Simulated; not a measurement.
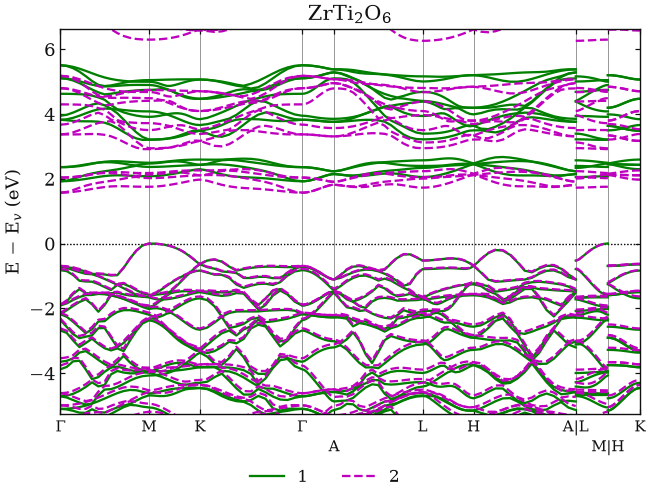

Band structures of ZrTi2O6, space group P-3m1, 9 atoms in the cell, by two methods on the same cell. Each is counted from its own valence-band top.

Question: Which curve is which? The methods: PBE, r2SCAN.

Answer: 1 is r2SCAN; 2 is PBE. r2SCAN gives a gap of 1.92 eV along the path and PBE gives a gap of 1.57 eV along the path.

Settings. r2SCAN: DFT r2SCAN, scalar-relativistic, plane waves, PAW, no spin polarisation, 12×12×4 k mesh, 500 eV cutoff. PBE: DFT PBE, scalar-relativistic, plane waves, PAW, no spin polarisation, 12×12×4 k mesh, 420 eV cutoff.

The structure is an invented one, so it need not be a known or stable phase.

Run times: of two timed runs behind this, the shorter needed 4.9 min of wall time and the longer 6.6 min, on one thread of Intel Xeon at 2.5 GHz (Skylake/Cascade Lake). Shared hosts; development build.
